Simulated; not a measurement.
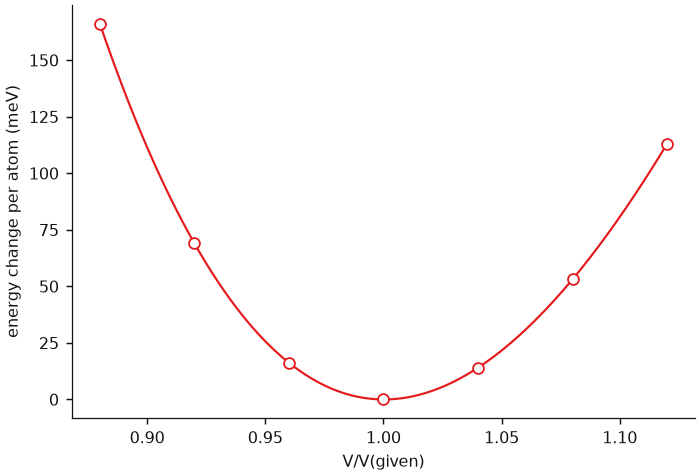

Plotted: energy change per atom against V/V(given) for Nb, space group P6/mmm (No. 191).

Structure:
```cif
data_structure
_symmetry_space_group_name_H-M 'P 1'
_symmetry_Int_Tables_number 1
_cell_length_a 4.8799
_cell_length_b 4.8799
_cell_length_c 2.6867
_cell_angle_alpha 90.000
_cell_angle_beta 90.000
_cell_angle_gamma 120.000
_cell_volume 55.41
loop_
_atom_site_label
_atom_site_type_symbol
_atom_site_fract_x
_atom_site_fract_y
_atom_site_fract_z
_atom_site_occupancy
Nb1 Nb 0.00000 0.00000 0.00000 1
Nb2 Nb 0.33333 0.66667 0.50000 1
Nb3 Nb 0.66667 0.33333 0.50000 1
```

How it was computed, with an electronic-structure code: plane-wave DFT, scalar-relativistic PAW made under PBE with cores redone for the functional, no dispersion; the given relaxed cell is scaled uniformly, energy at zero smearing counts from the unscaled cell, pressure at the given Fermi-Dirac smearing is positive in compression. Level: PBE, spin-polarised. The state reached is without moments.

wave cutoff 420 eV; smearing width 0.05 eV; k mesh 10×10×15.

V(given) is 18.47 Å³/atom.

From this curve and the settings, what does the calculation give for the pressure at the same points?

The pressure falls from 26.68 GPa at V/V(given) 0.88 to −14.90 GPa at 1.12, and changes sign near 1.00.

```
V/V(given)  pressure (GPa)
      0.88           26.68
      0.92           16.02
      0.96            7.30
      1.00            0.09
      1.04           -5.88
      1.08          -10.83
      1.12          -14.90
```

Time and hardware: 7 timed runs behind this (PBE equation of state; inputs of 3 atoms) took 11 to 15 s of wall time each (median 13 s), on 2 threads of Arm Neoverse V1. Launch command: `dft run input.yaml --threads 2 --pin off --max-ram 6144MiB --backend cpu --events-out ev --progress --plain --runs-dir out`. The hosts were shared, and the program was a development build.
